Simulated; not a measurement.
# Run report: Ta, molecular dynamics (part 1 of 2)

The run: molecular dynamics of Ta (4 atoms in the cell). Method and program: DFT with PBE, PAW plane waves, no spin polarisation.

The structure is a deliberately distorted cell.

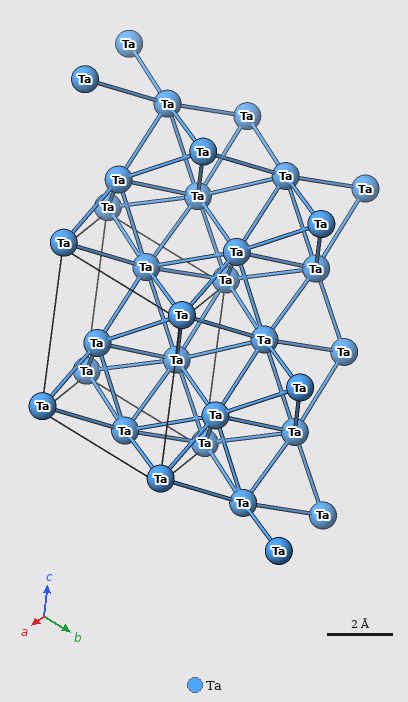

Fig. 1: The input geometry (ball-and-stick view of the cell of the calculation, set on other vectors, repeated 1 × 2 × 2, seen slightly off an axis).

## Summary

```json
{"quantity": "outcome", "value": "finished"}
{"quantity": "mean temperature over the second half", "value": "1066 K"}
{"quantity": "trajectory", "value": "30 steps, 30 fs"}
{"quantity": "ensemble", "value": "nve"}
{"quantity": "temperature in the input", "value": "600.0 K"}
{"quantity": "time step", "value": "1.0 fs"}
{"quantity": "space group of the start (tolerance 0.01 Å)", "value": "P1 (1)"}
{"quantity": "electrons treated", "value": "52"}
{"quantity": "potential energy (free energy of the electrons) (last step)", "value": "−39727.8782 eV"}
{"quantity": "Fermi energy (last step)", "value": "17.685 eV"}
{"quantity": "largest force (length of the vector) (last step)", "value": "1.291 eV/Å"}
{"quantity": "hardware", "value": "2 threads of Arm Neoverse V2, 24 GiB of memory available, shared host"}
{"quantity": "wall time", "value": "48 s (CPU time 95 s)"}
{"quantity": "peak memory", "value": "0.38 GiB"}
```

## Notes

Spin–orbit coupling is left out, which matters for Ta. So short a trajectory is not equilibrated.

## Input
```yaml
crystal:
  lattice:
    - [-4.244295, -0.029183, 0.019632]
    - [-0.019632, 0.00136, 4.324062]
    - [2.141515, 4.190447, 2.153576]
  atoms:
    - { symbol: Ta, position: [0.004171, 0.033596, 0.944071] }
    - { symbol: Ta, position: [0.493323, 0.485043, 0.994847] }
    - { symbol: Ta, position: [0.760035, 0.723014, 0.497519] }
    - { symbol: Ta, position: [0.244057, 0.201694, 0.511923] }
kpoints:
  mp_grid: { grid: [4, 4, 4] }
magnetization:
  spin_polarized: false
scf:
  occupations: { method: gaussian, width: 0.1 }
hamiltonian:
  pseudopotentials: { kind: paw }
  xc: pbe
basis:
  ecutwfc: 420
md:
  timestep: 1.0
  n_steps: 30
  ensemble: nve
  temperature: 600.0
  initial_velocities: maxwell_boltzmann
  seed: 50512
```

Launch command:
```bash
dft run input.yaml --threads 2 --pin off --max-ram 2560MiB --backend cpu --events-out ev --progress --plain --runs-dir out
```

## What the program printed
```
Warning: md: disabling space-group detection — thermal motion breaks the input geometry's symmetry, so no spatial operation reduces the k-mesh or symmetrises the density; time reversal is kept, so that k and −k are solved as one point where they differ and the mesh holds both, and exact exchange and, on two spinor components, a DFT+U term hold to it where the run has them: on two components no moment then forms, and a state that bears one, which a typed moment (crystal.atoms[].spin; refused beside efield: under a hybrid functional) reaches, can lie lower, under hf by electronvolts; crystal.symmetry.detect: false (a key that needs symmetry detection or time reversal refuses this as the deck is read) with time_reversal: false beside it drops time reversal too
Engine: dft, aarch64-unknown-linux-gnu
Pseudopotentials: kind: paw
Pseudopotential: Ta, paw, valence charge 13, recommended cutoff 420 eV (normal), Ta.paw
Functional definition: PBE
  parameter kappa = 0.804
  parameter beta = 0.06672455060314922
  exchange = pbe_x(kappa = kappa, mu = beta*pi^2/3)
  correlation = pbe_c(beta = beta)
Crystal: 4 atoms, lattice volume = 76.620 Å³
Basis set: ecut = 420 eV, 1501 PW (Γ), exchange–correlation on 60×60×72 points (8 copies of the dense FFT grid, shifted against one another)
Bands: 32, of which v1, the nominal top of the filled ones, is band 26 counted from 1 (25 counted from 0)
Symmetry: 1 space group operations
k-points: 36 of 64 (time reversal used)
Non-local potential: Ta, projectors of the file, l = 0: 3, l = 1: 2, l = 2: 2, l = 3: 1
PAW form: soft (Blöchl's): semilocal exchange-correlation on the pseudo side does not see the compensation charge
PAW one-centre angular grid: Ta, 590 points (default); XC on 64 Gauss nodes
Initial density: superposition of atomic densities (neutral atoms: chi_scale 0, normalization atom), corrected by the library's trained network
Initial wavefunctions: pseudopotential atomic-orbital guess
Functional: x = pbe(κ = 0.804, μ = 0.2195149727645171), c = pbe(β = 0.06672455060314922)
SCF iter   1: F=—  HF=-39727.637996 eV  |F-HF|=—  |Δ(HF+E_count)|=         —  Δρ=4.98e-3  dr2=2.05e-2  ethr=1.77e-3  ⟨swp⟩=4.1  Hψ=4569  notcnv=0
preconditioner: auto → Kerker (q_TF=auto, 2.558 Å⁻¹)  [metal: Δε(μ)=0.022 eV  Ē_g=3.795 eV  σ=0.100 eV  W_gap=0.12  n_scr=16 (ndim 8)  ℏωp=19.0 eV  f_vac=0.000  D(μ)=4.20/eV (n_scr^D=36)]
SCF iter   2: F=—  HF=-39727.635559 eV  |F-HF|=—  |Δ(HF+E_count)|=   2.44e-3  Δρ=2.93e-3  dr2=7.15e-3  ethr=3.95e-5  ⟨swp⟩=1.0  Hψ=1440  notcnv=0
SCF iter   3: F=—  HF=-39727.634664 eV  |F-HF|=—  |Δ(HF+E_count)|=   8.95e-4  Δρ=7.52e-4  dr2=9.77e-4  ethr=1.38e-5  ⟨swp⟩=2.0  Hψ=1474  notcnv=0
SCF iter   4: F=—  HF=-39727.634525 eV  |F-HF|=—  |Δ(HF+E_count)|=   1.38e-4  Δρ=2.13e-4  dr2=2.22e-5  ethr=1.88e-6  ⟨swp⟩=2.0  Hψ=1448  notcnv=0
SCF iter   5: F=—  HF=-39727.634524 eV  |F-HF|=—  |Δ(HF+E_count)|=   1.43e-6  Δρ=3.29e-5  dr2=8.31e-7  ethr=4.27e-8  ⟨swp⟩=2.1  Hψ=1548  notcnv=0
SCF iter   6: F=—  HF=-39727.634522 eV  |F-HF|=—  |Δ(HF+E_count)|=   1.42e-6  Δρ=1.02e-5  dr2=9.36e-8  ethr=1.60e-9  ⟨swp⟩=2.9  Hψ=1976  notcnv=0
SCF iter   7: F=—  HF=-39727.634522 eV  |F-HF|=—  |Δ(HF+E_count)|=   1.13e-8  Δρ=3.66e-6  dr2=2.49e-8  ethr=1.80e-10  ⟨swp⟩=2.0  Hψ=1484  notcnv=0
SCF iter   8: F=-39727.634522 eV  HF=-39727.634522 eV  |F-HF|=6.04e-10  |Δ(HF+E_count)|=   3.49e-9  Δρ=1.06e-6  dr2=1.09e-9  ethr=7.69e-12  ⟨swp⟩=3.0  Hψ=4197  notcnv=0
SCF 1 converged in 8 iterations: F = -39727.634522 eV  dr2 = 1.09e-9
  greatest PAW one-centre occupation: 0.999 electrons in one spin orbital (limit 2), on the Ta atom at site 0 (counted from 0), in its partial waves of l = 0
md step     0: t =     0.00 fs  T =   600.0 K  F+E_penalty+E_count = -39727.63452240 eV  E_kin = 0.232668 eV  conserved = -39727.40185440 eV  (8 SCF iters)
Initial density: handed on by an earlier stage of this run
Initial wavefunctions: those handed on with the density
iter 1 solved again at ethr=1.35e-7 eV; its pass at ethr=3.10e-3 eV (dr2=7.03e-5 eV) is discarded
SCF iter   1: F=—  HF=-39727.640030 eV  |F-HF|=—  |Δ(HF+E_count)|=         —  Δρ=3.09e-4  dr2=8.96e-5  ethr=1.35e-7  ⟨swp⟩=3.0  Hψ=6664  notcnv=0
preconditioner: auto → Kerker (q_TF=auto, 2.558 Å⁻¹)  [metal: Δε(μ)=0.022 eV  Ē_g=3.793 eV  σ=0.100 eV  W_gap=0.13  n_scr=16 (ndim 8)  ℏωp=19.0 eV  f_vac=0.000  D(μ)=4.24/eV (n_scr^D=36)]
SCF iter   2: F=—  HF=-39727.640019 eV  |F-HF|=—  |Δ(HF+E_count)|=   1.18e-5  Δρ=1.79e-4  dr2=3.04e-5  ethr=1.35e-7  ⟨swp⟩=1.0  Hψ=1152  notcnv=0
SCF iter   3: F=—  HF=-39727.640012 eV  |F-HF|=—  |Δ(HF+E_count)|=   6.19e-6  Δρ=3.44e-5  dr2=1.97e-6  ethr=5.85e-8  ⟨swp⟩=2.0  Hψ=1504  notcnv=0
SCF iter   4: F=—  HF=-39727.640013 eV  |F-HF|=—  |Δ(HF+E_count)|=   1.87e-7  Δρ=1.15e-5  dr2=7.02e-8  ethr=3.78e-9  ⟨swp⟩=2.0  Hψ=1481  notcnv=0
SCF iter   5: F=—  HF=-39727.640013 eV  |F-HF|=—  |Δ(HF+E_count)|=   1.09e-8  Δρ=2.18e-6  dr2=6.45e-9  ethr=1.35e-10  ⟨swp⟩=2.0  Hψ=1515  notcnv=0
SCF iter   6: F=-39727.640013 eV  HF=-39727.640013 eV  |F-HF|=6.18e-10  |Δ(HF+E_count)|=  8.15e-10  Δρ=8.16e-7  dr2=8.59e-10  ethr=7.69e-12  ⟨swp⟩=4.0  Hψ=3557  notcnv=0
SCF 2 converged in 6 iterations: F = -39727.640013 eV  dr2 = 8.59e-10
md step     1: t =     1.00 fs  T =   614.2 K  F+E_penalty+E_count = -39727.64001252 eV  E_kin = 0.238157 eV  conserved = -39727.40185512 eV  (6 SCF iters)
[... from here on the SCF iterations and repeated set-up lines of each step are left out, up to the last step ...]
SCF 3 converged in 6 iterations: F = -39727.645878 eV  dr2 = 9.26e-10
md step     2: t =     2.00 fs  T =   629.3 K  F+E_penalty+E_count = -39727.64587764 eV  E_kin = 0.244022 eV  conserved = -39727.40185598 eV  (6 SCF iters)
SCF 4 converged in 6 iterations: F = -39727.652105 eV  dr2 = 1.00e-9
md step     3: t =     3.00 fs  T =   645.3 K  F+E_penalty+E_count = -39727.65210457 eV  E_kin = 0.250248 eV  conserved = -39727.40185691 eV  (6 SCF iters)
SCF 5 converged in 5 iterations: F = -39727.658678 eV  dr2 = 3.15e-9
md step     4: t =     4.00 fs  T =   662.3 K  F+E_penalty+E_count = -39727.65867847 eV  E_kin = 0.256821 eV  conserved = -39727.40185791 eV  (5 SCF iters)
SCF 6 converged in 2 iterations: F = -39727.665583 eV  dr2 = 2.06e-9
md step     5: t =     5.00 fs  T =   680.1 K  F+E_penalty+E_count = -39727.66558296 eV  E_kin = 0.263724 eV  conserved = -39727.40185900 eV  (2 SCF iters)
SCF 7 converged in 2 iterations: F = -39727.672800 eV  dr2 = 1.81e-9
md step     6: t =     6.00 fs  T =   698.7 K  F+E_penalty+E_count = -39727.67280018 eV  E_kin = 0.270940 eV  conserved = -39727.40186020 eV  (2 SCF iters)
SCF 8 converged in 2 iterations: F = -39727.680311 eV  dr2 = 6.84e-10
md step     7: t =     7.00 fs  T =   718.1 K  F+E_penalty+E_count = -39727.68031089 eV  E_kin = 0.278449 eV  conserved = -39727.40186147 eV  (2 SCF iters)
SCF 9 converged in 2 iterations: F = -39727.688095 eV  dr2 = 1.64e-9
md step     8: t =     8.00 fs  T =   738.1 K  F+E_penalty+E_count = -39727.68809456 eV  E_kin = 0.286232 eV  conserved = -39727.40186278 eV  (2 SCF iters)
SCF 10 converged in 2 iterations: F = -39727.696130 eV  dr2 = 2.50e-9
md step     9: t =     9.00 fs  T =   758.8 K  F+E_penalty+E_count = -39727.69612950 eV  E_kin = 0.294265 eV  conserved = -39727.40186414 eV  (2 SCF iters)
SCF 11 converged in 6 iterations: F = -39727.704393 eV  dr2 = 1.08e-9
md step    10: t =    10.00 fs  T =   780.2 K  F+E_penalty+E_count = -39727.70439301 eV  E_kin = 0.302527 eV  conserved = -39727.40186556 eV  (6 SCF iters)
SCF 12 converged in 3 iterations: F = -39727.712861 eV  dr2 = 5.49e-10
md step    11: t =    11.00 fs  T =   802.0 K  F+E_penalty+E_count = -39727.71286144 eV  E_kin = 0.310994 eV  conserved = -39727.40186702 eV  (3 SCF iters)
SCF 13 converged in 2 iterations: F = -39727.721510 eV  dr2 = 5.04e-10
md step    12: t =    12.00 fs  T =   824.3 K  F+E_penalty+E_count = -39727.72151041 eV  E_kin = 0.319642 eV  conserved = -39727.40186849 eV  (2 SCF iters)
SCF 14 converged in 2 iterations: F = -39727.730315 eV  dr2 = 1.10e-9
md step    13: t =    13.00 fs  T =   847.0 K  F+E_penalty+E_count = -39727.73031490 eV  E_kin = 0.328445 eV  conserved = -39727.40186999 eV  (2 SCF iters)
SCF 15 converged in 2 iterations: F = -39727.739249 eV  dr2 = 1.98e-9
md step    14: t =    14.00 fs  T =   870.0 K  F+E_penalty+E_count = -39727.73924942 eV  E_kin = 0.337378 eV  conserved = -39727.40187154 eV  (2 SCF iters)
SCF 16 converged in 2 iterations: F = -39727.748288 eV  dr2 = 2.10e-9
md step    15: t =    15.00 fs  T =   893.3 K  F+E_penalty+E_count = -39727.74828807 eV  E_kin = 0.346415 eV  conserved = -39727.40187312 eV  (2 SCF iters)
SCF 17 converged in 2 iterations: F = -39727.757405 eV  dr2 = 1.27e-9
md step    16: t =    16.00 fs  T =   916.8 K  F+E_penalty+E_count = -39727.75740470 eV  E_kin = 0.355530 eV  conserved = -39727.40187468 eV  (2 SCF iters)
SCF 18 converged in 2 iterations: F = -39727.766573 eV  dr2 = 6.59e-10
md step    17: t =    17.00 fs  T =   940.5 K  F+E_penalty+E_count = -39727.76657293 eV  E_kin = 0.364697 eV  conserved = -39727.40187623 eV  (2 SCF iters)
SCF 19 converged in 2 iterations: F = -39727.775766 eV  dr2 = 7.68e-10
md step    18: t =    18.00 fs  T =   964.2 K  F+E_penalty+E_count = -39727.77576624 eV  E_kin = 0.373888 eV  conserved = -39727.40187778 eV  (2 SCF iters)
SCF 20 converged in 2 iterations: F = -39727.784958 eV  dr2 = 1.02e-9
md step    19: t =    19.00 fs  T =   987.9 K  F+E_penalty+E_count = -39727.78495796 eV  E_kin = 0.383079 eV  conserved = -39727.40187933 eV  (2 SCF iters)
SCF 21 converged in 6 iterations: F = -39727.794121 eV  dr2 = 1.65e-9
md step    20: t =    20.00 fs  T =  1011.5 K  F+E_penalty+E_count = -39727.79412131 eV  E_kin = 0.392240 eV  conserved = -39727.40188092 eV  (6 SCF iters)
SCF 22 converged in 2 iterations: F = -39727.803229 eV  dr2 = 2.87e-9
md step    21: t =    21.00 fs  T =  1035.0 K  F+E_penalty+E_count = -39727.80322931 eV  E_kin = 0.401347 eV  conserved = -39727.40188254 eV  (2 SCF iters)
SCF 23 converged in 3 iterations: F = -39727.812255 eV  dr2 = 1.02e-9
md step    22: t =    22.00 fs  T =  1058.3 K  F+E_penalty+E_count = -39727.81225481 eV  E_kin = 0.410371 eV  conserved = -39727.40188420 eV  (3 SCF iters)
SCF 24 converged in 2 iterations: F = -39727.821170 eV  dr2 = 2.20e-9
md step    23: t =    23.00 fs  T =  1081.2 K  F+E_penalty+E_count = -39727.82117042 eV  E_kin = 0.419285 eV  conserved = -39727.40188587 eV  (2 SCF iters)
SCF 25 converged in 3 iterations: F = -39727.829949 eV  dr2 = 2.89e-10
md step    24: t =    24.00 fs  T =  1103.9 K  F+E_penalty+E_count = -39727.82994850 eV  E_kin = 0.428061 eV  conserved = -39727.40188756 eV  (3 SCF iters)
SCF 26 converged in 2 iterations: F = -39727.838561 eV  dr2 = 7.37e-10
md step    25: t =    25.00 fs  T =  1126.1 K  F+E_penalty+E_count = -39727.83856115 eV  E_kin = 0.436672 eV  conserved = -39727.40188927 eV  (2 SCF iters)
SCF 27 converged in 2 iterations: F = -39727.846980 eV  dr2 = 1.82e-9
md step    26: t =    26.00 fs  T =  1147.8 K  F+E_penalty+E_count = -39727.84698025 eV  E_kin = 0.445089 eV  conserved = -39727.40189100 eV  (2 SCF iters)
SCF 28 converged in 2 iterations: F = -39727.855178 eV  dr2 = 2.10e-9
md step    27: t =    27.00 fs  T =  1168.9 K  F+E_penalty+E_count = -39727.85517752 eV  E_kin = 0.453285 eV  conserved = -39727.40189274 eV  (2 SCF iters)
SCF 29 converged in 2 iterations: F = -39727.863125 eV  dr2 = 1.35e-9
md step    28: t =    28.00 fs  T =  1189.4 K  F+E_penalty+E_count = -39727.86312470 eV  E_kin = 0.461230 eV  conserved = -39727.40189449 eV  (2 SCF iters)
SCF 30 converged in 2 iterations: F = -39727.870794 eV  dr2 = 8.57e-10
md step    29: t =    29.00 fs  T =  1209.2 K  F+E_penalty+E_count = -39727.87079369 eV  E_kin = 0.468897 eV  conserved = -39727.40189620 eV  (2 SCF iters)
iter 1 solved again at ethr=5.05e-7 eV; its pass at ethr=3.10e-3 eV (dr2=2.63e-4 eV) is discarded
SCF iter   1: F=—  HF=-39727.878239 eV  |F-HF|=—  |Δ(HF+E_count)|=         —  Δρ=5.10e-4  dr2=3.65e-4  ethr=5.05e-7  ⟨swp⟩=3.9  Hψ=6977  notcnv=0
preconditioner: auto → Kerker (q_TF=auto, 2.558 Å⁻¹)  [metal: Δε(μ)=0.014 eV  Ē_g=3.785 eV  σ=0.100 eV  W_gap=0.08  n_scr=16 (ndim 8)  ℏωp=19.0 eV  f_vac=0.000  D(μ)=4.36/eV (n_scr^D=36)]
SCF iter   2: F=—  HF=-39727.878183 eV  |F-HF|=—  |Δ(HF+E_count)|=   5.58e-5  Δρ=2.85e-4  dr2=1.13e-4  ethr=5.05e-7  ⟨swp⟩=1.4  Hψ=1237  notcnv=0
SCF iter   3: F=—  HF=-39727.878156 eV  |F-HF|=—  |Δ(HF+E_count)|=   2.67e-5  Δρ=9.34e-5  dr2=1.76e-5  ethr=2.17e-7  ⟨swp⟩=2.0  Hψ=1503  notcnv=0
SCF iter   4: F=—  HF=-39727.878157 eV  |F-HF|=—  |Δ(HF+E_count)|=   1.44e-6  Δρ=1.88e-5  dr2=2.22e-7  ethr=3.38e-8  ⟨swp⟩=2.0  Hψ=1493  notcnv=0
SCF iter   5: F=—  HF=-39727.878157 eV  |F-HF|=—  |Δ(HF+E_count)|=   6.50e-7  Δρ=3.39e-6  dr2=1.76e-8  ethr=4.26e-10  ⟨swp⟩=2.0  Hψ=1527  notcnv=0
SCF iter   6: F=-39727.878157 eV  HF=-39727.878157 eV  |F-HF|=1.40e-9  |Δ(HF+E_count)|=   2.57e-9  Δρ=1.23e-6  dr2=1.94e-9  ethr=7.69e-12  ⟨swp⟩=4.3  Hψ=3698  notcnv=0
SCF 31 converged in 6 iterations: F = -39727.878157 eV  dr2 = 1.94e-9
md step    30: t =    30.00 fs  T =  1228.2 K  F+E_penalty+E_count = -39727.87815684 eV  E_kin = 0.476259 eV  conserved = -39727.40189795 eV  (6 SCF iters)
```

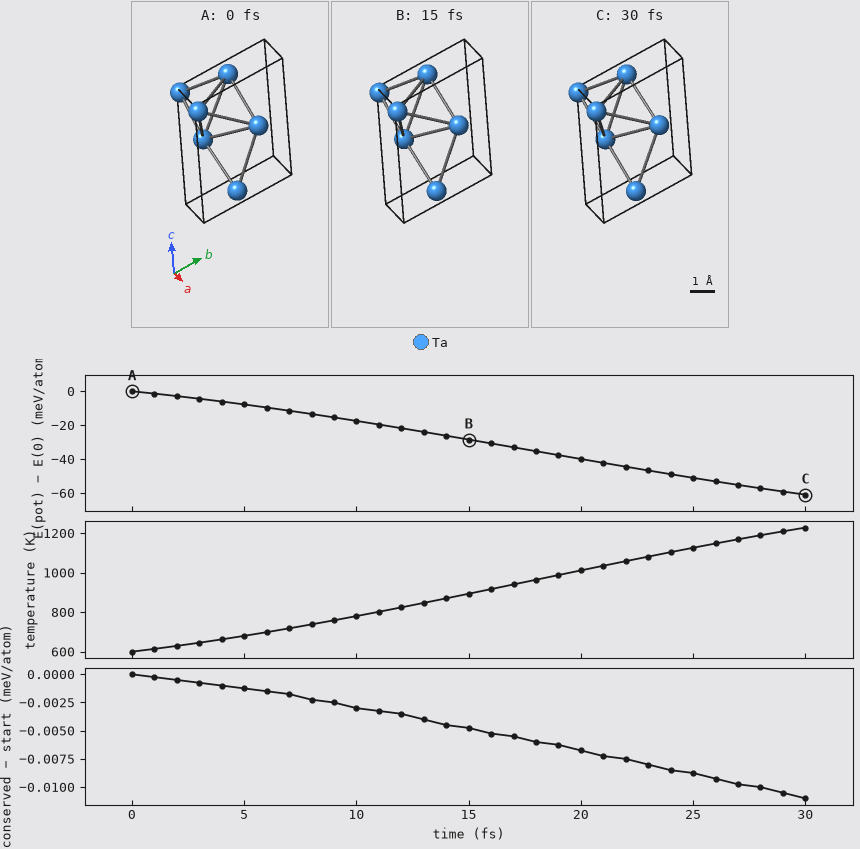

Fig. 2: Frames of the molecular dynamics (ball-and-stick, simulation cell, seen slightly off an axis) above the curves, on which the letters mark them. The trajectory kept here has 31 frames over 30 fs. The temperature starts at 600 K, ranges from 600 to 1228 K and averages 1066 K over the second half. The potential energy ends 60.9 meV/atom below its first value. The conserved quantity stays within 0.011 meV/atom. With the common drift removed, the root-mean-square displacement is 0.09 Å.

```
NSCF: frozen V_eff on 36 k-points
the band table was solved once a step of the walk had ended and its energy, with any forces and stress, was formed, with the checks that follow a solve (4712 applications of the Hamiltonian). They found nothing against the state; the energy, forces and stress were not computed again (output.eigenvalues in the input reference)
SCF converged after 6 iterations
Free energy (F): -39727.878157 eV
Harris-Foulkes:  -39727.878157 eV  (|F-HF|=1.40e-9)
Internal energy: -39727.856309 eV  (E = F + TS)
E sigma→0 (E₀):  -39727.867233 eV
Entropy (-TS):   -0.021848 eV (-5.462 meV/atom)
Fermi energy:    17.685415 eV
--- Per-component energies (eV) ---
  E_band       = -481.303074
  E_kinetic    = 1457.625497
  E_local      = -2354.805703  (includes V_loc(G=0)·N_el)
  E_nonlocal   = 56.847986
  E_hartree    = 811.013346
  E_xc         = -871.507703
  E_vxc        = -813.032780  (∫ρ·V_xc dr)
  E_paw        = -33585.176321  (= ΣΔE_a)
  E_vpaw       = -449.965230  (= ΣTr[D̂ρ^β])
  E_aug_tail   = 0.000599  (compensation charges beyond the density's cutoff)
  E_ewald      = -5241.854010
  E_smearing   = -0.021848  (= −TS)
  E_closure    = 0.000000  (closes the sum)
  Σ components = -39727.878157   (vs F -39727.878157, Δ=0.00e0)
--- Forces (eV/Å), atoms counted from 1 ---
  atom   1  Ta     0.71295069     0.98448928    -0.43410532
  atom   2  Ta     0.24207667     0.45748877     0.48619919
  atom   3  Ta    -0.14482968    -0.66125473    -0.05546628
  atom   4  Ta    -0.81019830    -0.78072164     0.00337176
  max |Σ_I F_I| component: 1.69e-6 eV/Å
--- Band table (eV; the first three rows and the last of 36) ---
  k-point 0: bands = ["-49.8770", "-49.7851", "-49.7465", "-49.7062", "-16.8130", "-16.6042", "-16.5710", "-16.4767", "-16.4481", "-16.3068", "-16.2713", "-16.2511", "-16.2137", "-15.8795", "-15.8677", "-15.8399", "9.7166", "13.4991", "14.4405", "15.1191", "15.1268", "16.3958", "16.5211", "16.6722", "16.8219", "17.9147", "18.1563", "18.4730", "19.4611", "19.6333", "20.8778", "20.9767"]
```
